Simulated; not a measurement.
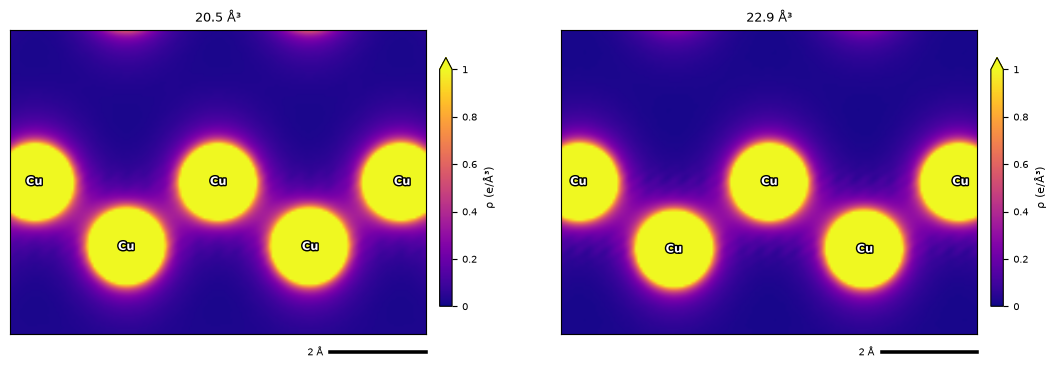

Cu. The valence electron density of cells scaled evenly to different volumes (given per atom above each panel), on the (011̄) plane of each (indices in the axes of the cell below), at one length scale and on one colour scale.

A generated structure, not necessarily the stable one; computed without spin polarisation.

Theory: DFT, BLYP, plane waves (420 eV) with PAW, scalar-relativistic.

The density is the valence pseudo-density of a PAW calculation; it isn't the true density close to the nuclei.

The largest cell:

```xyz
2
Lattice="0.0000 2.8404 2.8404 2.8404 0.0000 2.8404 2.8404 2.8404 0.0000" Properties=species:S:1:pos:R:3 pbc="T T T"
Cu    0.7101    0.7101    0.7101
Cu    4.9707    4.9707    4.9707
```

| volume (Å³/atom) | Cu–Cu contact in the plane (Å) | ρ at its midpoint (e/Å³) | pressure (GPa) | 
| --- | --- | --- | --- |
| 20.46 | 2.369 | 0.365 | 0.0 | 
| 22.10 | 2.430 | ? | ? | 
| 22.92 | 2.460 | 0.306 | −3.7 | 

**Estimate the missing row, and compare with the calculation.**

Over the known rows ln ρ falls by 1.94 per Å of Cu–Cu distance (the line through the two), which gives 0.324 e/Å³ at 2.430 Å; the calculation gives 0.324 e/Å³. For the pressure, a straight line in volume between the neighbouring rows gives −2.5 GPa; the calculation gives −2.8, lower because pressure rises ever faster on compression.

Cost: 3 timed runs behind this (BLYP equation of state; inputs of 2 atoms) took 0.97 to 1.1 s of wall time each, on 2 threads of AMD EPYC 9R45 (Zen 5). The hosts were shared, and the program was a development build.
